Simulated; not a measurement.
## Run report: InGaN₂, single-point calculation

InGaN₂ (P1, 4 atoms in the cell), computed with DFT PBE, scalar-relativistic, plane waves, PAW, spin-polarised.

The structure was made by a generator, so it may or may not be a known phase. Figures and captions count atoms from 1; the log counts them from 0 in places.

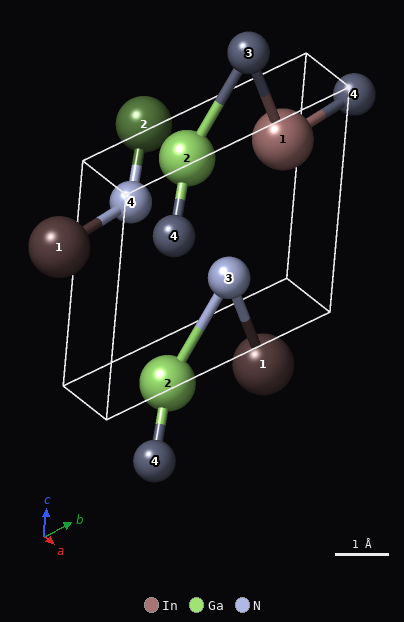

Figure 1. The structure as given in the input (ball-and-stick view of the cell of the calculation, seen slightly off an axis; neighbours outside the cell are drawn fainter; atoms are numbered from 1 in the order of the input).

**Key numbers**

- outcome: converged
- space group (tolerance 0.01 Å): P1 (1)
- electrons treated: 36
- free energy: −10140.7099 eV
- Fermi energy: 7.633 eV
- gap on the k-point mesh: none (metallic)
- net moment of the cell: 1.72 μB
- integrated absolute moment: 1.80 μB
- pressure: 18.62 GPa
- largest force (length of the vector): 9.135 eV/Å
- hardware: 1 thread of Arm Neoverse V2, 24 GiB of memory available, shared host
- wall time: 24 s
- peak memory: 0.43 GiB

**Input file**
```yaml
crystal:
  lattice:
    - [3.38208739, 0.0, 0.0]
    - [0.83236224, 4.6372186, 0.0]
    - [1.53263496, 2.05023959, 4.17660559]
  atoms:
    - { symbol: In, position: [0.56921302, 0.80291423, 0.79680287] }
    - { symbol: Ga, position: [0.83973352, 0.30540611, 0.99231915] }
    - { symbol: "N", position: [0.74658243, 0.56977776, 0.31974927], spin: 1.0 }
    - { symbol: "N", position: [0.17596559, 0.20345735, 0.74573502], spin: 1.0 }
basis:
  ecutwfc: 420
kpoints:
  mp_grid: { grid: [6, 4, 4] }
hamiltonian:
  xc: pbe
scf:
  occupations: { method: gaussian, width: 0.1 }
  lower_state_search: "off"
output:
  forces: true
  stress: true
  eigenvalues: true
  populations: true
magnetization:
  spin_polarized: true
```

Launched with:
```bash
dft run input.yaml --threads 1 --pin off --max-ram 2560MiB --backend cpu --events-out ev --progress --plain --runs-dir out
```

**The program's output**
```
Engine: dft, aarch64-unknown-linux-gnu
Pseudopotentials: kind: paw
Pseudopotential: In, paw, valence charge 13, recommended cutoff 420 eV (normal), In.paw
Pseudopotential: Ga, paw, valence charge 13, recommended cutoff 420 eV (normal), Ga.paw
Pseudopotential: N, paw, valence charge 5, recommended cutoff 420 eV (normal), N.paw
Functional definition: PBE
  parameter kappa = 0.804
  parameter beta = 0.06672455060314922
  exchange = pbe_x(kappa = kappa, mu = beta*pi^2/3)
  correlation = pbe_c(beta = beta)
Crystal: 4 atoms, lattice volume = 65.504 Å³
Basis set: ecut = 420 eV, 1281 PW (Γ), exchange–correlation on 48×64×72 points (8 copies of the dense FFT grid, shifted against one another)
Bands: 23, of which v1, the nominal top of the filled ones, is band 18 counted from 1 (17 counted from 0)
Symmetry: 1 space group operations
Space group: P1 (ITA 1), of the structure as read, at distance tolerance 4.0e-5 Å
Magnetic group: BNS 1.1 (UNI 1), of the structure as read, at distance tolerance 4.0e-5 Å
k-points: 52 of 96 (time reversal used)
Non-local potential: In, projectors of the file, l = 0: 2, l = 1: 2, l = 2: 2, l = 3: 2
Non-local potential: Ga, projectors of the file, l = 0: 2, l = 1: 2, l = 2: 3, l = 3: 1
Non-local potential: N, projectors of the file, l = 0: 2, l = 1: 2, l = 2: 1
PAW form: soft (Blöchl's): semilocal exchange-correlation on the pseudo side does not see the compensation charge
PAW one-centre angular grid: In, 590 points (default); XC on 64 Gauss nodes
PAW one-centre angular grid: Ga, 590 points (default); XC on 64 Gauss nodes
PAW one-centre angular grid: N, 110 points (default); XC on 64 Gauss nodes
Initial density: superposition of atomic densities (chi_scale 0.1, normalization cell, long waves kept (reshape's long-wave potential 0.03 eV rms))
Starting moments: Σ|m| = 2 μB on 2 of 4 sites
Initial wavefunctions: pseudopotential atomic-orbital guess
Functional: x = pbe(κ = 0.804, μ = 0.2195149727645171), c = pbe(β = 0.06672455060314922)
SCF iter   1: F=—  HF=-10141.762117 eV  |F-HF|=—  |Δ(HF+E_count)|=         —  Δρ=6.09e-2 (↑3.27e-2 ↓6.09e-2)  dr2=7.51e0  dr2_m=2.58e-1  M=1.418 μB ∫|m|=1.534 μB  β_m=0.30  ethr=3.10e-3  ⟨swp⟩=6.0  Hψ=10657  notcnv=0
preconditioner: auto → Kerker (q_TF=auto, 2.469 Å⁻¹)  [metal: Δε(μ)=0.012 eV  Ē_g=14.702 eV  σ=0.100 eV  W_gap=0.06  n_scr=14 (ndim 8)  ℏωp=27.5 eV  f_vac=0.001  D(μ)=2.04/eV (n_scr^D=12)]
spin=Collinear: Kerker preconditioning applied to the charge; magnetization (m = ρ↑ − ρ↓) channel mixes plain (no charge-response kernel on spin).
SCF iter   2: F=—  HF=-10140.847021 eV  |F-HF|=—  |Δ(HF+E_count)|=   9.15e-1  Δρ=2.50e-2 (↑1.94e-2 ↓2.50e-2)  dr2=9.66e-1  dr2_m=1.31e-1  M=1.598 μB ∫|m|=1.688 μB  β_m=0.30  ethr=3.10e-3  ⟨swp⟩=2.1  Hψ=4207  notcnv=0  defer=47
SCF iter   3: F=—  HF=-10140.751081 eV  |F-HF|=—  |Δ(HF+E_count)|=   9.59e-2  Δρ=1.61e-2 (↑1.61e-2 ↓1.59e-2)  dr2=4.09e-1  dr2_m=7.69e-2  M=1.615 μB ∫|m|=1.699 μB  β_m=0.30  ethr=2.68e-3  ⟨swp⟩=2.0  Hψ=3067  notcnv=0  defer=49
SCF iter   4: F=—  HF=-10140.667057 eV  |F-HF|=—  |Δ(HF+E_count)|=   8.40e-2  Δρ=1.01e-2 (↑1.01e-2 ↓8.49e-3)  dr2=4.72e-2  dr2_m=4.28e-2  M=1.593 μB ∫|m|=1.678 μB  β_m=0.30  ethr=1.14e-3  ⟨swp⟩=3.0  Hψ=4573  notcnv=0  defer=49
SCF iter   5: F=—  HF=-10140.675109 eV  |F-HF|=—  |Δ(HF+E_count)|=   8.05e-3  Δρ=7.64e-3 (↑7.12e-3 ↓7.64e-3)  dr2=1.50e-2  dr2_m=3.00e-2  M=1.602 μB ∫|m|=1.688 μB  β_m=0.30  ethr=1.31e-4  ⟨swp⟩=2.3  Hψ=3822  notcnv=0  defer=50
SCF iter   6: F=—  HF=-10140.685199 eV  |F-HF|=—  |Δ(HF+E_count)|=   1.01e-2  Δρ=6.17e-3 (↑6.17e-3 ↓5.91e-3)  dr2=7.29e-3  dr2_m=2.04e-2  M=1.614 μB ∫|m|=1.699 μB  β_m=0.30  ethr=4.15e-5  ⟨swp⟩=1.3  Hψ=2487  notcnv=0  defer=50
SCF iter   7: F=—  HF=-10140.692450 eV  |F-HF|=—  |Δ(HF+E_count)|=   7.25e-3  Δρ=4.87e-3 (↑4.87e-3 ↓4.86e-3)  dr2=1.09e-3  dr2_m=1.39e-2  M=1.622 μB ∫|m|=1.706 μB  β_m=0.30  ethr=2.02e-5  ⟨swp⟩=2.4  Hψ=4307  notcnv=0  defer=50
SCF iter   8: F=—  HF=-10140.697464 eV  |F-HF|=—  |Δ(HF+E_count)|=   5.01e-3  Δρ=4.40e-3 (↑3.83e-3 ↓4.40e-3)  dr2=9.18e-4  dr2_m=1.01e-2  M=1.631 μB ∫|m|=1.714 μB  β_m=0.30  ethr=3.02e-6  ⟨swp⟩=2.1  Hψ=3418  notcnv=0  defer=50
Mixer restart at iter 8: flushing history
spin-set hold released at iteration 8 (site moments contracting): the magnetisation degrees of freedom join the quasi-Newton model from the next iteration; the mixer history was flushed
SCF iter   9: F=—  HF=-10140.700931 eV  |F-HF|=—  |Δ(HF+E_count)|=   3.47e-3  Δρ=3.68e-3 (↑3.34e-3 ↓3.68e-3)  dr2=7.12e-4  dr2_m=7.30e-3  M=1.641 μB ∫|m|=1.724 μB  β_m=0.42  ethr=2.55e-6  ⟨swp⟩=2.0  Hψ=3132  notcnv=0  defer=50
SCF iter  10: F=—  HF=-10140.708445 eV  |F-HF|=—  |Δ(HF+E_count)|=   7.51e-3  Δρ=1.92e-3 (↑1.22e-3 ↓1.92e-3)  dr2=1.40e-3  dr2_m=1.40e-3  M=1.678 μB ∫|m|=1.759 μB  β_m=0.67  ethr=1.98e-6  ⟨swp⟩=2.1  Hψ=4327  notcnv=0  defer=50
SCF iter  11: F=—  HF=-10140.709900 eV  |F-HF|=—  |Δ(HF+E_count)|=   1.45e-3  Δρ=7.89e-4 (↑7.89e-4 ↓5.08e-4)  dr2=5.12e-4  dr2_m=1.43e-4  M=1.707 μB ∫|m|=1.787 μB  β_m=0.84  ethr=1.98e-6  ⟨swp⟩=2.1  Hψ=3885  notcnv=0  defer=50
SCF iter  12: F=—  HF=-10140.709940 eV  |F-HF|=—  |Δ(HF+E_count)|=   3.95e-5  Δρ=2.78e-4 (↑2.78e-4 ↓2.05e-4)  dr2=1.25e-4  dr2_m=1.90e-5  M=1.712 μB ∫|m|=1.793 μB  β_m=0.88  ethr=1.42e-6  ⟨swp⟩=2.0  Hψ=3013  notcnv=0  defer=50
SCF iter  13: F=—  HF=-10140.709948 eV  |F-HF|=—  |Δ(HF+E_count)|=   8.10e-6  Δρ=1.45e-4 (↑7.11e-5 ↓1.45e-4)  dr2=2.75e-5  dr2_m=2.65e-6  M=1.716 μB ∫|m|=1.798 μB  β_m=0.85  ethr=3.48e-7  ⟨swp⟩=2.6  Hψ=3839  notcnv=0  defer=50
SCF iter  14: F=—  HF=-10140.709945 eV  |F-HF|=—  |Δ(HF+E_count)|=   3.12e-6  Δρ=4.32e-5 (↑4.32e-5 ↓4.24e-5)  dr2=2.69e-6  dr2_m=6.85e-7  M=1.717 μB ∫|m|=1.799 μB  β_m=0.92  ethr=7.63e-8  ⟨swp⟩=2.0  Hψ=4186  notcnv=0  defer=50
SCF iter  15: F=—  HF=-10140.709947 eV  |F-HF|=—  |Δ(HF+E_count)|=   2.37e-6  Δρ=2.06e-5 (↑2.06e-5 ↓1.79e-5)  dr2=7.77e-7  dr2_m=5.24e-8  M=1.718 μB ∫|m|=1.801 μB  β_m=0.76  ethr=7.47e-9  ⟨swp⟩=2.0  Hψ=4221  notcnv=0  defer=50
SCF iter  16: F=—  HF=-10140.709947 eV  |F-HF|=—  |Δ(HF+E_count)|=   3.57e-7  Δρ=9.25e-6 (↑7.87e-6 ↓9.25e-6)  dr2=1.26e-7  dr2_m=1.80e-8  M=1.718 μB ∫|m|=1.801 μB  β_m=0.88  ethr=2.16e-9  ⟨swp⟩=2.0  Hψ=4217  notcnv=0  defer=50
SCF iter  17: F=-10140.709947 eV  HF=-10140.709947 eV  |F-HF|=6.28e-9  |Δ(HF+E_count)|=   9.33e-8  Δρ=2.32e-6 (↑2.13e-6 ↓2.32e-6)  dr2=1.50e-8  dr2_m=1.17e-9  M=1.718 μB ∫|m|=1.801 μB  ethr=2.78e-10  ⟨swp⟩=6.5  Hψ=8255  notcnv=0
SCF 1 converged in 17 iterations: F = -10140.709947 eV  dr2 = 1.50e-8
  greatest PAW one-centre occupation: 0.996 electrons in one spin orbital (limit 2), on the Ga atom at site 1 (counted from 0), in its partial waves of l = 2
```

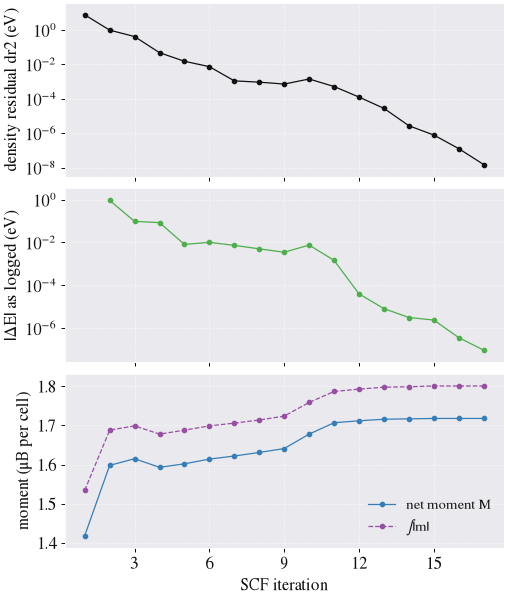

Figure 2. Convergence of the self-consistent field: density residual dr2, size of the energy change and magnetic moment against the SCF iteration. The residual falls almost steadily, with no more than small rises. The net moment goes from 1.4 to 1.7 μB per cell.

```
SCF converged after 17 iterations
Magnetization: 1.7179 μB (18.8590 up, 17.1410 down)
Absolute magnetization: 1.8032 μB (∫|ρ↑−ρ↓|, with the PAW one-centre terms)
Spin contamination: 0.0534 ħ² per cell (⟨S²⟩ above its minimum at these occupations)
Per-site moments (μB) at R_I (Å): [(0.01611147136536194, 0.8526694184917188), (0.009662210730116298, 0.6486301857579811), (1.2128361606252815, 0.9792244380131812), (0.1911826126874747, 0.6486301857579811)]
Free energy (F): -10140.709947 eV
Harris-Foulkes:  -10140.709947 eV  (|F-HF|=6.28e-9)
Internal energy: -10140.701915 eV  (E = F + TS)
E sigma→0 (E₀):  -10140.705931 eV
Entropy (-TS):   -0.008032 eV (-2.008 meV/atom)
Fermi energy:    7.633343 eV
--- Per-component energies (eV) ---
  E_band       = -112.794319
  E_kinetic    = 611.252266
  E_local      = -3764.146128  (includes V_loc(G=0)·N_el)
  E_nonlocal   = 885.906178
  E_hartree    = 1602.546477
  E_xc         = -403.167751
  E_vxc        = -307.668607  (∫ρ·V_xc dr)
  E_paw        = -6392.428441  (= ΣΔE_a)
  E_vpaw       = -743.228532  (= ΣTr[D̂ρ^β])
  E_aug_tail   = 0.000067  (compensation charges beyond the density's cutoff)
  E_ewald      = -2680.664583
  E_smearing   = -0.008032  (= −TS)
  E_closure    = 0.000000  (closes the sum)
  Σ components = -10140.709947   (vs F -10140.709947, Δ=0.00e0)
--- Forces (eV/Å), atoms counted from 1 ---
  atom   1  In    -1.68403783     4.35410380    -1.44948866
  atom   2  Ga    -2.09293660     2.59152602     7.64468820
  atom   3  N     -0.10189646    -0.66675964    -0.81240036
  atom   4  N      3.87885803    -6.27886538    -5.38281090
  max |Σ_I F_I| component: 1.29e-5 eV/Å
--- Stress (GPa, compression-positive) ---
       14.771267     -21.175119      -6.908503
      -21.175116      27.762185       0.922369
       -6.908502       0.922363      13.324766
  P = ⅓ Tr σ = 18.6194 GPa (186.194 kbar)
--- Band table (eV; the first three rows and the last of 104) ---
  k-point 0 ↑: bands = ["-9.4312", "-8.0901", "-7.6294", "-7.4744", "-7.3626", "-7.1641", "-6.9910", "-6.8149", "-6.7845", "-6.7474", "-6.3035", "-4.4970", "1.7056", "2.7349", "4.1730", "4.9597", "5.8763", "6.5632", "6.9954", "8.9477", "11.2760", "12.6602", "14.4274"]
  k-point 1 ↑: bands = ["-9.3831", "-8.0956", "-7.6507", "-7.5181", "-7.3510", "-7.1663", "-6.9477", "-6.8157", "-6.7920", "-6.7147", "-6.1465", "-4.7551", "1.3016", "2.6030", "4.1198", "5.4241", "5.8832", "6.8297", "7.0988", "8.6035", "12.1087", "13.2425", "14.4626"]
  k-point 2 ↑: bands = ["-9.3342", "-8.1012", "-7.6793", "-7.5485", "-7.3436", "-7.1629", "-6.9207", "-6.8142", "-6.7978", "-6.6833", "-5.8644", "-5.1329", "0.9882", "2.2843", "4.7121", "5.4120", "5.8726", "6.7705", "7.3375", "8.5608", "12.7444", "13.8498", "14.2802"]
  k-point 51 ↓: bands = ["-9.1664", "-8.0912", "-7.5832", "-7.4659", "-7.3226", "-7.0573", "-6.9168", "-6.8120", "-6.6984", "-6.6388", "-4.3048", "-3.6987", "1.6824", "2.9103", "3.7752", "5.1399", "6.6972", "7.2595", "8.7049", "10.7449", "11.1814", "12.3924", "13.2682"]
--- Löwdin populations: 4 sites ---
  site symbol       q [e]    m [muB]
     0     In     12.2760     0.0149
     1     Ga     12.5932    -0.0209
     2      N      5.3763     1.4241
     3      N      5.6316     0.2954
  spilling = 0.003413 (of n_electrons = 36.000000)
```

**File populations.tsv**
```
# site	symbol	l	j	q_up	q_dn
# orbitals = lowdin
# n_electrons = 36.000000
# spilling = 0.003413
0	In	0_5S	-	0.506529	0.485610
0	In	1_5P	-	0.657412	0.666257
0	In	2_4D	-	4.981498	4.978646
1	Ga	0_4S	-	0.492640	0.488779
1	Ga	1_4P	-	0.819231	0.848199
1	Ga	2_3D	-	4.974317	4.970075
2	N	0_2S	-	0.930899	0.910588
2	N	1_2P	-	2.469309	1.065489
3	N	0_2S	-	0.774382	0.750876
3	N	1_2P	-	2.189146	1.917237
```

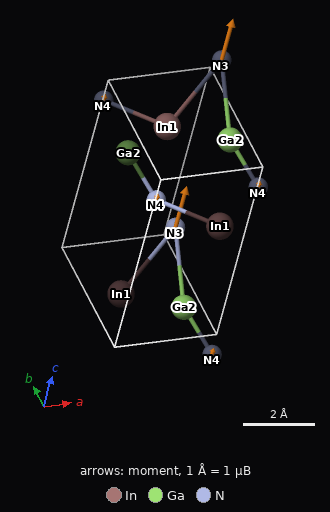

Figure 3. Magnetic moments of the sites as orange arrows (ball-and-stick view of the cell of the calculation, seen at an oblique angle; neighbours outside the cell are drawn fainter; atoms are numbered from 1 in the order of the input); small moments hardly show. The run is collinear, so the axis drawn is arbitrary. Site moments: N3 (1.21 μB); N4 (0.19 μB). They are counted near the atoms and needn't add up to the moment of the cell.

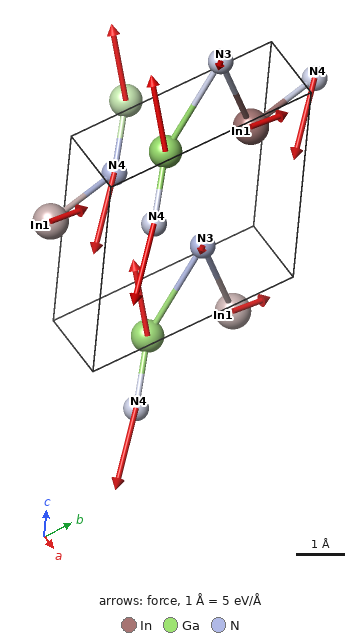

Figure 4. Forces on the atoms as red arrows (ball-and-stick view of the cell of the calculation, seen slightly off an axis; neighbours outside the cell are drawn fainter; atoms are numbered from 1 in the order of the input). The largest act on N4 (9.13 eV/Å); Ga2 (8.34 eV/Å); In1 (4.89 eV/Å). The geometry is not a stationary point of this energy.
